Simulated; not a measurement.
# GaP: what the fields show

Input file:

```
crystal:
  lattice:
    - [3.45666, 0.0, 0.0]
    - [0.0, 3.45666, 0.0]
    - [0.0, 0.0, 2.80256]
  atoms:
    - { symbol: Ga, position: [0.0, 0.0, 0.0] }
    - { symbol: P, position: [0.5, 0.5, 0.5] }
hamiltonian:
  xc: pbe0
  pseudopotentials: { kind: paw_fr }
magnetization:
  noncollinear: true
  spin_orbit: true
kpoints:
  mp_grid: { grid: [4, 4, 4] }
scf:
  occupations: { method: fermi_dirac, width: 0.05 }
output:
  forces: true
  stress: true
  eigenvalues: true
  write_density: true
  write_potential: true
  elf: true
  volumetric_format: npy
```

Below, planes, directions and counts refer to the conventional cell (a = 3.46 Å, b = 3.46 Å, c = 2.80 Å, α = 90.00°, β = 90.00°, γ = 90.00°).

Space group P4/mmm; a generated structure, not necessarily the stable one; computed pressure about −2 GPa in this cell.

Method: Kohn-Sham DFT of a periodic cell, PBE0, spin-orbit coupling, built-in PAW.

In a PAW calculation such maps are meaningful between the atoms, not at the nuclei.

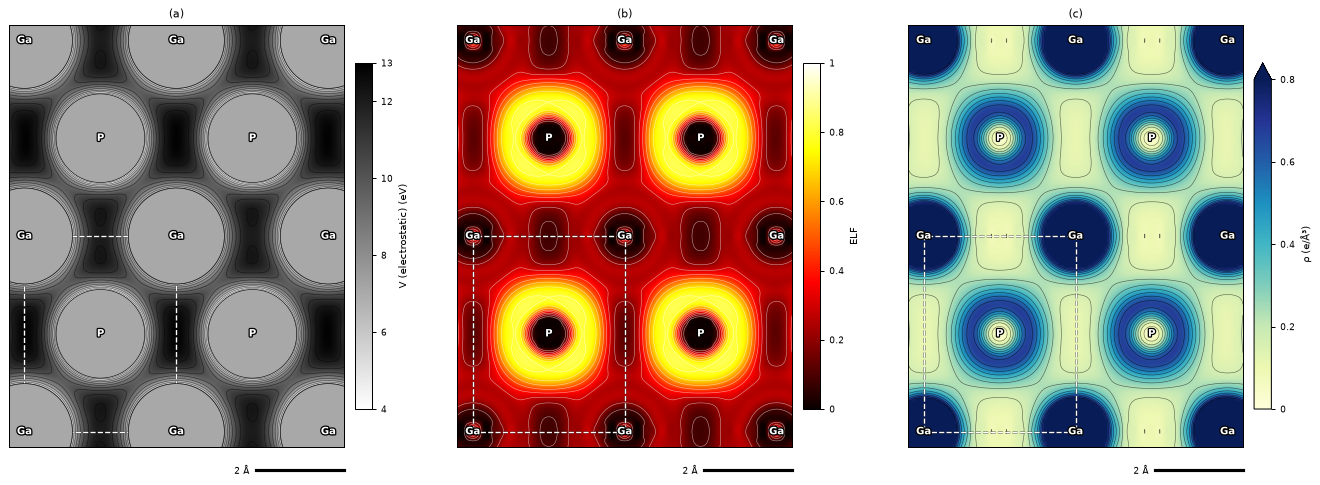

Figure 1. (a) electrostatic potential (local pseudopotential plus Hartree) felt by an electron; (b) ELF; (c) valence pseudo-density on the (101) plane of the conventional cell. Grey discs cover the atomic cores in the potential map.

Q: Read the bonding off the picture.

A: Atoms in the plane: Ga and P. Ga–P (2.82 Å): ρ at the midpoint is about 0.24 e/Å³; the ELF peaks at about 0.85 in the valence shell of P, 0.8 Å from its nucleus, and is about 0.45 at the midpoint. Between the atoms the lowest density in this plane is 0.08 e/Å³. The features right at Ga lie inside the PAW spheres, where the map follows smoothed inner orbitals and isn't to be read closely. Outside the cores the potential energy rises away from the atoms and is highest about 1.7 Å from the nearest atoms; its zero is arbitrary.

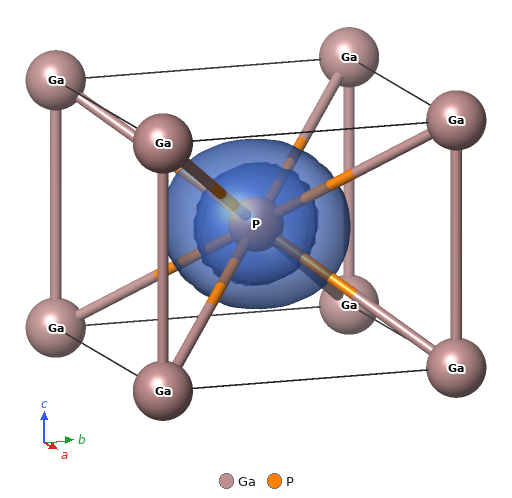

Figure 2. Isosurface of the ELF at 0.75 (blue), seen slightly off an axis. Core shells and regions of very low density are left out. Sticks mark near contacts.

Q: What do the ELF domains correspond to?

A: The surface consists of one region wrapped around P (its valence shell), counted in one cell of 2 atoms. Regions shared between cells count once.


Ga–Ga (2.80 Å): the ELF is about 0.30 at the midpoint: no shared electron pair shows on this line.

Q: Metal or insulator at this level of theory?

A: It has no gap at the Fermi level in this calculation.

Run time: the PBE0 single point with spin-orbit coupling behind this (2 atoms in its input) needed 41 s of wall time on one NVIDIA H100 GPU, with 2 threads of AMD EPYC 7R13 (Zen 3). The host was shared, and the program was a development build.
